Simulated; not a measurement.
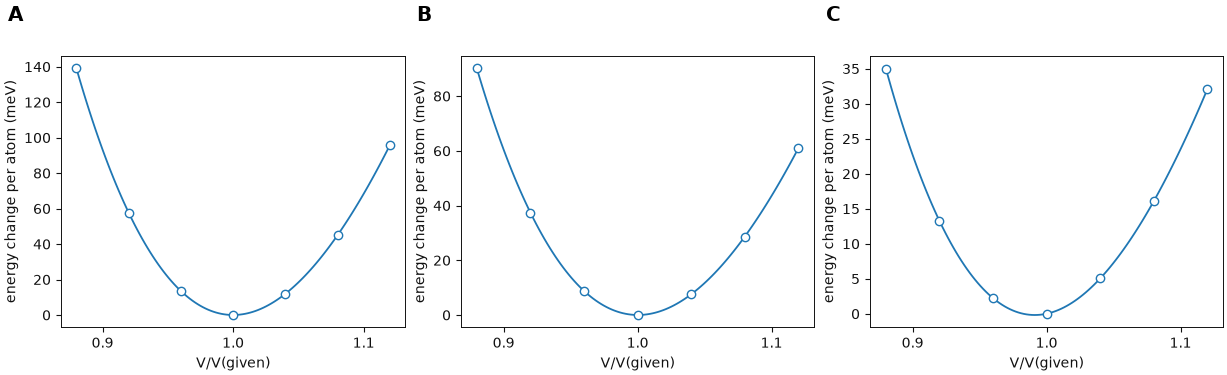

Each panel shows the energy change per atom against V/V(given) for one of these solids: B, Fm-3m (No. 225), 5.8 Å³/atom; C, Fd-3m (No. 227), 5.6 Å³/atom; Yb, Im-3m (No. 229), 33.9 Å³/atom.

Computed with an electronic-structure code: plane-wave DFT, scalar-relativistic PAW made under PBE with cores redone for the functional, no dispersion; the given relaxed cell is scaled uniformly, energy at zero smearing counts from the unscaled cell, pressure at the given Fermi-Dirac smearing is positive in compression. Level: r2SCAN, no spin polarisation.

> Which panel belongs to which solid?

A is C (energy change per atom from 0 meV to 139 meV, V0 5.641 Å³/atom, B0 450 GPa); B is B (energy change per atom from 0.00 meV to 90.10 meV, V0 5.822 Å³/atom, B0 280 GPa); C is Yb (energy change per atom from 0.00 meV to 35.03 meV, V0 33.59 Å³/atom, B0 22.1 GPa).

Cost: 21 timed runs behind this (r2SCAN equation of state) needed 1.5 to 17 s of wall time each (median 4.2 s), on one thread of Intel Xeon Platinum 8259CL (Skylake/Cascade Lake). The hosts were shared, so the times are rough. The program was a development build.
